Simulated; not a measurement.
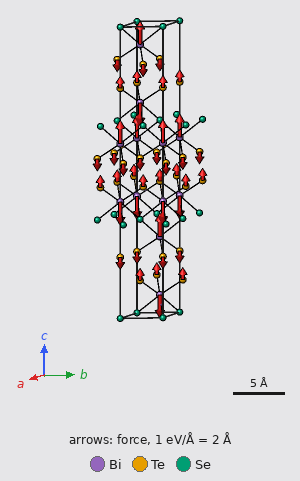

Starting geometry of a crystal of Bi2Te2Se (built on the tetradymite type) with the computed forces as red arrows. Style: ball-and-stick. Shown: the conventional cell (3 times the calculation's cell), slightly off an axis. Lengths and directions refer to the drawn axes.

These are results of DFT, PBE-D3(BJ), plane waves, PAW, not measurements.

Input file:
```yaml
crystal:
  lattice:
    - [2.1367472, 1.2336515711, 9.745160768]
    - [-2.1367472, 1.2336515711, 9.745160768]
    - [0.0, -2.4673031422, 9.745160768]
  atoms:
    - { symbol: Bi, position: [0.4, 0.4, 0.4] }
    - { symbol: Bi, position: [0.6, 0.6, 0.6] }
    - { symbol: Te, position: [0.21, 0.21, 0.21] }
    - { symbol: Te, position: [0.79, 0.79, 0.79] }
    - { symbol: Se, position: [0.0, 0.0, 0.0] }
kpoints:
  mp_grid: { grid: [6, 6, 6] }
hamiltonian:
  xc: pbe
  dispersion: d3bj
scf:
  occupations: { method: fermi_dirac, width: 0.02 }
relax:
  f_tol: 0.005
  cell: {}
output:
  write_density: true
  write_potential: true
  elf: true
  volumetric_format: npy
```

Command:
```bash
dft run input.yaml --threads 2 --pin off --max-ram 18432MiB --backend cpu --events-out ev --progress --plain --runs-dir out
```

**Is this structure relaxed? If not, where do the atoms go?**

It isn't relaxed: the largest force vector, on Bi atoms, is 1.22 eV/Å. The final displacements follow the starting forces only in part (cosine between the two patterns 0.63). The energy falls by 0.167 eV per cell of the calculation in 6 accepted moves (7 points after the start). The largest force component goes from 1.2 to 0.00035 eV/Å. The pressure goes from 2.07 to 0.00 GPa. At 1 point the geometry stayed and the basis and grid were re-selected for the new cell (energy shift of 0.7 meV per cell of the calculation at most each time). The largest moves relative to the cell, 0.15 Å, are those of Bi1 and Bi2. Bi2 goes along +c. Largest moves by element: Bi 0.15 Å, Te 0.06 Å. Se stays in place. The volume changes by +2.9 %, with a = b 4.273 → 4.298 Å (+0.6 %), c 29.235 → 29.744 Å (+1.7 %). Near-neighbour distances that change, for instance: Bi1–Te4 2.972 → 3.050 Å, Bi1–Se5 3.144 → 3.084 Å. Bond angles that change, for instance: Te4–Bi1–Se5 175.6° → 179.1°, Bi1–Se5–Bi2 94.4° → 91.7°, Bi1–Se5–Bi1 85.6° → 88.3°. The space group stays R-3m (No. 166).

Cost: a run of the PBE-D3(BJ) relaxation behind this (5 atoms in its input) needed 38 s of wall time on 2 threads of AMD EPYC 7R13 (Zen 3), with a peak memory of 0.73 GiB. The host was shared with other jobs. The program was a development build.
